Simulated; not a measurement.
## Single-point calculation, with input and output: AlGaP2

System: AlGaP2 (R3m, 4 atoms in the cell).
Method: DFT, PBEsol, plane waves, PAW.

The structure was built on a prototype by a generator; it need not be a known phase. The geometry comes from this level: r2SCAN.

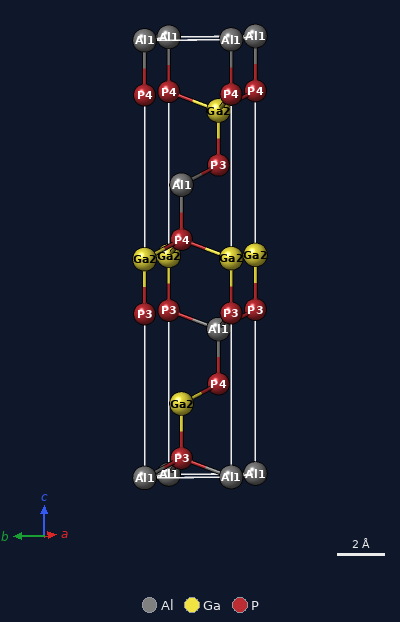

*The structure as given in the input (ball-and-stick view of the cell 3 times as large as that of the calculation, set on its symmetry axes, seen at an oblique angle; atoms are numbered from 1 in the order of the input).*

Near neighbours in the crystal (not all of them lie inside the picture): Al has 4 P at 2.37 Å; Ga has 4 P at 2.37 Å; P has 3 Al at 2.37 Å and 1 Ga at 2.37 Å; P has 1 Al at 2.37 Å and 3 Ga at 2.37 Å.

**The input**
```yaml
crystal:
  lattice:
    - [1.9325469488, 1.1157565011, 6.3113310465]
    - [-1.9325469488, 1.1157565011, 6.3113310465]
    - [0.0, -2.2315130022, 6.3113310465]
  atoms:
    - { symbol: Al, position: [1.0001862368, 0.0001862368, 0.0001862368] }
    - { symbol: Ga, position: [0.4998881689, 0.4998881689, 0.4998881689] }
    - { symbol: P, position: [0.3749047532, 0.3749047532, 0.3749047532] }
    - { symbol: P, position: [0.8750208411, 0.8750208411, 0.8750208411] }
kpoints:
  mp_grid: { grid: [6, 6, 6] }
hamiltonian:
  xc: pbesol
scf:
  occupations: { method: fixed }
  n_extra_bands: 5
  mixing: { beta: -0.3 }
  max_iter: 80
output:
  forces: true
  stress: true
  eigenvalues: true
```

Machine: 4 CPU threads, shared host.

Launch command:
```bash
dft run input.yaml --threads 4 --pin off --max-ram 3686MiB --backend cpu --events-out ev --progress --plain --runs-dir out
```

**The program's output**
```
Error: invalid value for `scf.mixing.beta`: must be finite and in (0, 1]; got -0.3
```

**Outcome**

```csv
quantity,value
outcome,refused by the program
space group (tolerance 0.01 Å),R3m (160)
```

**What went wrong**

Some settings of this run were drawn to be unusual or wrong. The program refused the input: “invalid value for `scf.mixing.beta`: must be finite and in (0, 1]; got -0.3”

Timing: the run behind this (4 atoms in its input) lasted 0.03 s of wall time on 4 threads (processor not recorded). The program was a development build.
